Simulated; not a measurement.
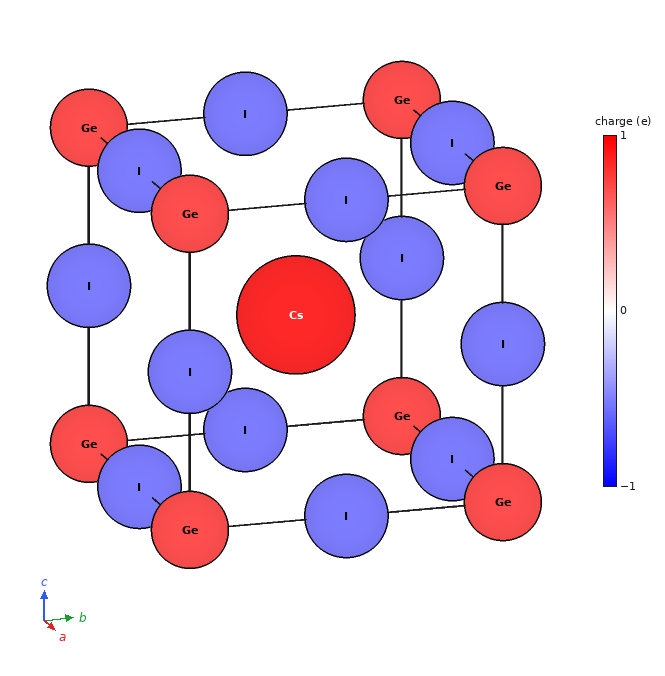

Spheres-only drawing of the structure, looking slightly off an axis. The simulation cell is outlined; an atom on or near a face, edge or corner is repeated at each equivalent position. The atoms of this CsGeI₃ cell are coloured by their Bader charge.

Electronic-structure method: unnamed code, DFT, PAW plane waves, PBE. Parameters: a basis cut at 420 eV, k-points on a 5×5×5 grid, Fermi-Dirac smearing of 0.087 eV, no spin polarisation.

> Give the charges by element.

Most positive: Cs; most negative: I. Charges: about Cs +0.8 e; Ge +0.7 e; I -0.5 e.

Where the cell comes from: a generated cell, made by putting these elements into a known structure type (the compound may or may not exist in this form). No relaxation was applied. The program was used for an electronic-structure calculation on it.

Cost: the run behind this (5 atoms in its input) took 41 s (wall time) on one thread (processor not recorded). The program was a development build.
